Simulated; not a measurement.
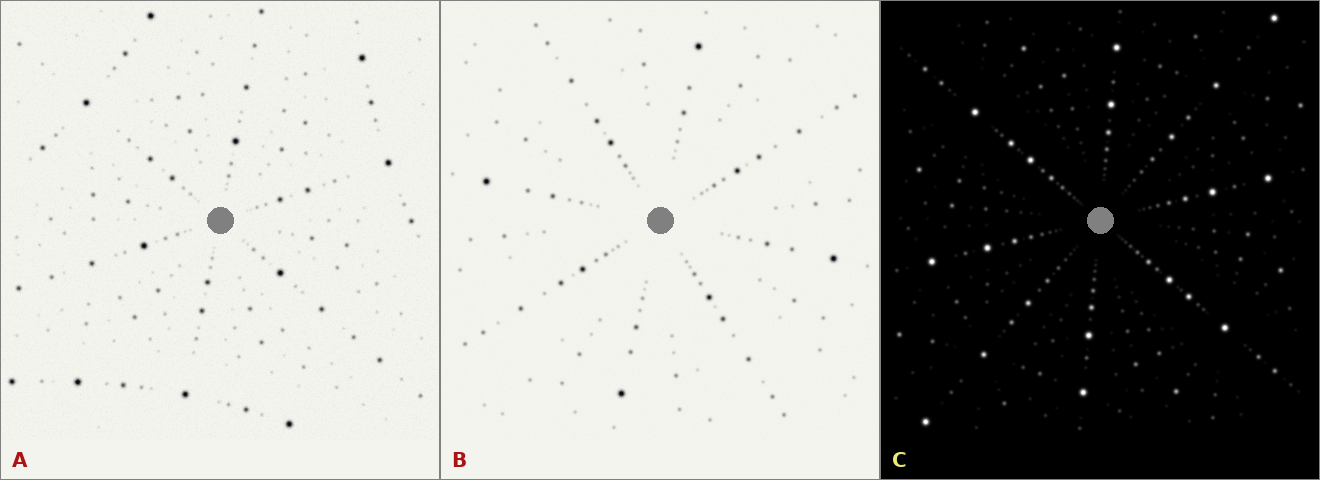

Simulated back-reflection Laue patterns (white X-rays, 0.45 to 2.2 Å, flat plate covering ±45° about the beam, kinematic intensities, seen from the source). Crystal: PrZn, space group Pm-3m (No. 221), a = 3.69 Å. Structure: the input geometry of an electronic-structure calculation (not necessarily at equilibrium).

```cif
data_structure
_symmetry_space_group_name_H-M 'Pm-3m'
_symmetry_Int_Tables_number 221
_cell_length_a 3.6902
_cell_length_b 3.6902
_cell_length_c 3.6902
_cell_angle_alpha 90.000
_cell_angle_beta 90.000
_cell_angle_gamma 90.000
_cell_volume 50.25
loop_
_atom_site_label
_atom_site_type_symbol
_atom_site_symmetry_multiplicity
_atom_site_Wyckoff_symbol
_atom_site_fract_x
_atom_site_fract_y
_atom_site_fract_z
_atom_site_occupancy
Pr1 Pr 1 a 0.00000 0.00000 0.00000 1
Zn1 Zn 1 b 0.50000 0.50000 0.50000 1
```

Question: The directions [001], [110], [111] point towards the source, in some order. Which is which?

Answer: A: [111], symmetry 3m (a threefold axis with three mirror lines). B: [001], symmetry 4mm (a fourfold axis with mirror lines). C: [110], symmetry 2mm (a twofold axis with two mirror lines). The Laue class is m-3m.

Timing: the PBE single point behind this (2 atoms in its input) needed 6.5 min (wall time) on 2 threads of Arm Neoverse N1. The command was `dft run input.yaml --threads 2 --pin off --max-ram 2662MiB --backend cpu --events-out ev --progress --plain --runs-dir out`. The host was shared, so the time is rough. The program was a development build.
